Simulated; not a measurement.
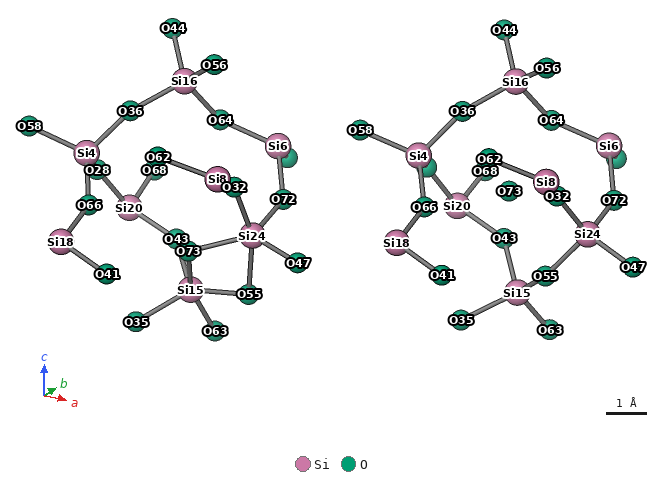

Two geometries of a defect cell of composition Si24O49 (cell charge −1), drawn at one scale. One is the start of a relaxation, the other its converged end. A ball-and-stick model of the atoms within 4.2 Å of the atom that moves most (axes of the cell of the calculation (origin shifted)), seen slightly off an axis.

Theory: DFT, PBEsol, PAW, plane waves. Settings: plane-wave cutoff 420 eV; k-point mesh 1 × 1 × 1; mesh shifted by (0.25, 0.25, 0.25); collinear spin; atoms relaxed in a fixed cell; force threshold 0.03 eV/Å; at most 80 steps.

> Which of the two is the end point?

The left one is the relaxed one. An O atom moves most: 1.65 Å roughly along [1 −1 −2]. Largest moves by element: O 1.65 Å, Si 0.17 Å. The cell stays as it was. Among the contacts that change: O–Si 2.473 → 3.662 Å, O–Si 2.807 → 1.827 Å, O–Si 2.444 → 1.708 Å, O–Si 1.642 → 1.811 Å. New near contacts form, among them: O–Si (2.44 → 1.71 Å), O–Si (2.81 → 1.83 Å). Among the angles between lasting bonds that change: O–Si–O 108.4° → 159.8°, Si–O–Si 143.2° → 105.5°, O–Si–O 115.6° → 89.7°. The energy falls by 5.180 eV per cell of the calculation in 18 geometry steps. Largest force component: 4.2 eV/Å at the start, 0.017 eV/Å at the end. Cost: 29 s on 1 × NVIDIA GB300 Max-Q with 8 threads of Arm Neoverse-V2, peak memory 1.9 GiB.

Limits of the set-up: the cell is charged, on a uniform background, and energies carry no finite-size correction.
